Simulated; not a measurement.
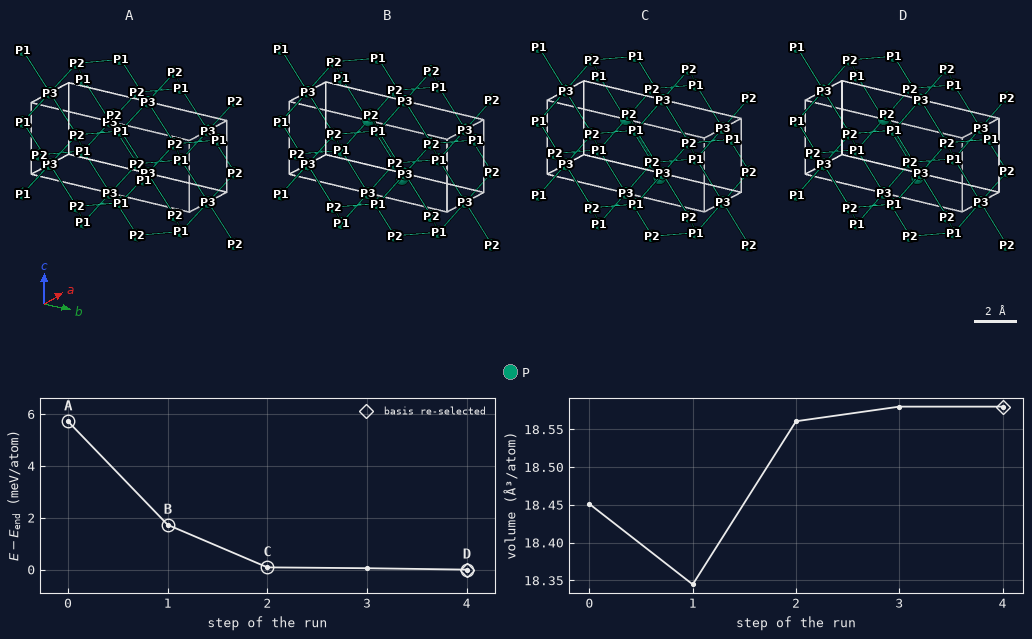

Frames of a relaxation of a crystal of P (a generated structure, set up in Cmmm), marked on the history of the run. Style: ball-and-stick. Shown: the conventional cell (2 times the calculation's cell), from a free direction. Lengths and directions refer to the drawn axes.

All numbers below come from an electronic-structure code, DFT PBE, scalar-relativistic, plane waves, PAW. (plane-wave cutoff 420 eV; k-point mesh 16 × 16 × 12; occupations gaussian; smearing width 0.1 eV; no spin polarisation; cell and atoms relaxed; force threshold 0.01 eV/Å; at most 80 steps)

What happens along the run?

Answer. The energy falls by 5.7 meV per atom in 3 accepted moves (4 points after the start). The largest force component goes from 0.034 to 0.0062 eV/Å. Pressure: 0.40 GPa at the start and 0.01 GPa at the end. The SCF was repeated once at an unchanged geometry on a basis and grid sized afresh for the cell, which shifted the energy by 0.1 meV per atom at most. The largest moves relative to the cell, 0.016 Å, are those of P1 and P2. P1 goes along +b. Cell: a 3.249 → 3.192 Å (−1.7 %), b 9.204 → 9.136 Å (−0.7 %), c 3.703 → 3.822 Å (+3.2 %). Volume +0.7 %. Among the contacts that change: P1–P3 2.428 → 2.456 Å, P1–P2 2.185 → 2.178 Å. Among the angles between lasting bonds that change: P1–P3–P2 80.6° → 77.8°, P3–P1–P3 99.4° → 102.2°. The space group stays Cmmm (No. 65). Cost: 4.6 min on 1 thread of Intel(R) Xeon(R) Processor @ 2.50GHz (Skylake/Cascade Lake), with other jobs on the host, peak memory 0.64 GiB. Energy changes below include the shifts from bases selected anew. From step 0 to 1: P atoms move most (0.02 Å), volume −0.6 %, energy −4.0 meV per atom. From step 1 to 2: volume +1.2 %, energy −1.6 meV per atom. From step 2 to 4: volume +0.1 %, energy −0.1 meV per atom.
